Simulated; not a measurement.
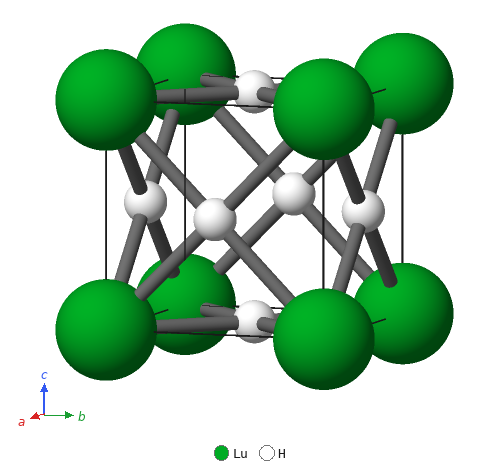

The image is a ball-and-stick drawing of a crystal, viewed slightly off an axis. One conventional unit cell is outlined, and atoms on its boundary appear in each equivalent place. Cell: a = 3.22 Å, b = 3.22 Å, c = 3.22 Å, α = 90.00°, β = 90.00°, γ = 90.00°.

The structure comes from a structure type filled with these elements by a generator (whether the compound takes this form wasn't checked). Earlier steps of the study may have refined or changed the cell and positions. It went into a calculation with the program.

Notes on the structure:

The formula is LuH3. The symmetry is that of Pm-3m (No. 221), on a primitive cubic lattice. Its structure type: Cu₃Au (L1₂) type. The cell comprises 1 formula unit: 1 Lu, 3 H. About every Lu there are twelve H in a cuboctahedral arrangement at about 2.3 Å. Each H atom is coordinated by four Lu in a square planar arrangement at about 2.3 Å. The bonds build a three-dimensional framework.

All computed values are from DFT PBE, scalar-relativistic, plane waves, PAW. Settings: wavefunction cutoff 420 eV, a 12×12×12 grid in reciprocal space, Gaussian smearing of 0.02 eV, no spin polarisation.

Metal or not?

No gap: in this calculation bands cross the Fermi level.

What are the atomic charges by Bader's partition?

Lu +1.68 e; H -0.56 e.

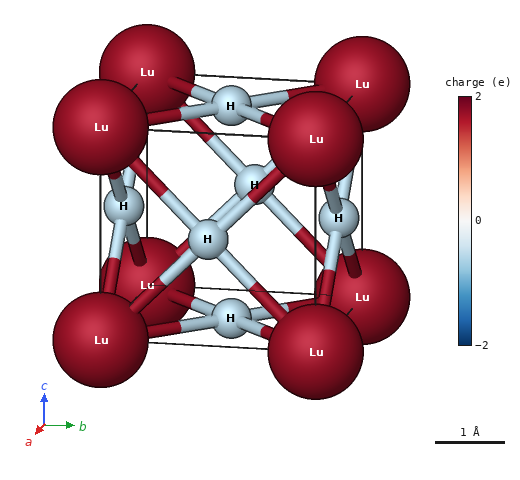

The atoms coloured by those charges. The run's cell of 4 atoms is drawn.

Does the calculation find this structure at rest?

Yes. All forces vanish to within 0.01 eV/Å. The pressure is 0.0 GPa, close to zero.

The PBE single point behind this (4 atoms in its input) took 17 s of wall time on one thread of Intel Xeon 6975P-C (Granite Rapids), with a peak memory of 0.38 GiB. Launch command: `dft run input.yaml --threads 1 --pin off --max-ram 2048MiB --backend cpu --events-out ev --progress --plain --runs-dir out`. The host was shared, so the time is rough. The program was a development build.
